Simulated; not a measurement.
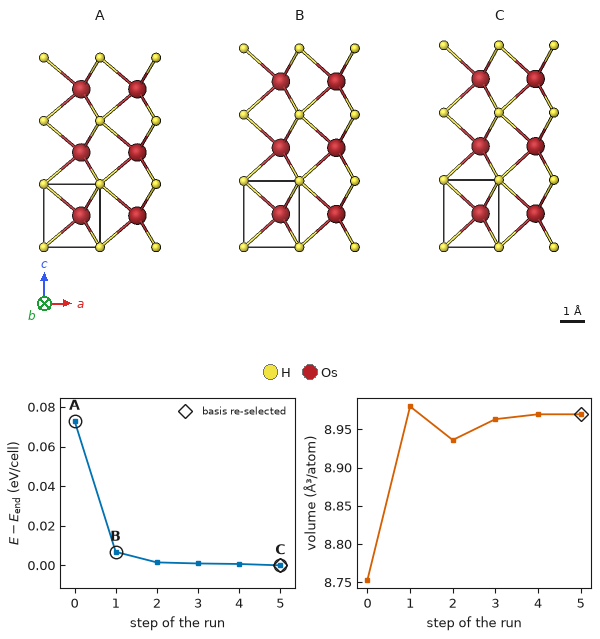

Frames of a relaxation of solid HOs (built on the tungsten carbide_187 type) (coarse preliminary run), marked on the history of the run. A ball-and-stick model of the cell of the calculation, repeated 2 × 1 × 3 with one cell outlined, seen along the b axis.

Case: tungsten carbide type (P-6m2, No. 187).

These are results of DFT PBE, scalar-relativistic, plane waves, PAW, not measurements. Settings: plane-wave cutoff 420 eV; k-point mesh 6 × 6 × 6; occupations gaussian; smearing width 0.1 eV; no spin polarisation; cell and atoms relaxed; force threshold 0.04 eV/Å; at most 70 steps.

### Describe the path.

After 4 accepted moves (5 points after the start) the energy has fallen by 73.0 meV per cell of the calculation. All forces vanish by symmetry, so only the cell relaxes. The pressure goes from 5.04 to 0.06 GPa. The SCF was repeated once at an unchanged geometry on a basis and grid sized afresh for the cell, which shifted the energy by 0.7 meV per cell of the calculation at most. The atoms keep their places relative to the cell (all moves are under 0.005 Å). Cell: a = b 2.747 → 2.694 Å (−1.9 %), c 2.679 → 2.853 Å (+6.5 %). Volume +2.5 %. Some distances before and after: Os–Os 2.679 → 2.853 Å, Os–Os 2.747 → 2.694 Å, H–Os 2.076 → 2.111 Å. Among the angles between lasting bonds that change: H–Os–H 80.4° → 85.0°, Os–H–Os 80.4° → 85.0°, Os–H–Os 82.8° → 79.3°. The space group stays P-6m2 (No. 187). Energy changes below include the shifts from bases selected anew. From step 0 to 1: volume +2.6 %, energy −66.2 meV per cell of the calculation. From step 1 to 5: volume −0.1 %, energy −6.8 meV per cell of the calculation.

```tsv
step	E − E(0), meV/atom	pressure, GPa	volume, Å³/atom	note
0	0.00	5.04	8.753	
1	-33.08	-1.45	8.980	
2	-35.74	0.71	8.936	
3	-36.01	0.49	8.963	
4	-36.14	0.02	8.970	
5	-36.49	0.06	8.970	same geometry, new basis
```

Limits of the set-up: the k-point mesh may be coarse for a cell with partly filled bands.

The PBE cell relaxation behind this (2 atoms in its input) took 4.5 s of wall time on one thread of Arm Neoverse V2, with a peak memory of 0.26 GiB. Command: `dft run input.yaml --threads 1 --pin off --max-ram 2560MiB --backend cpu --events-out ev --progress --plain --runs-dir out`. The host was shared, and the program was a development build.
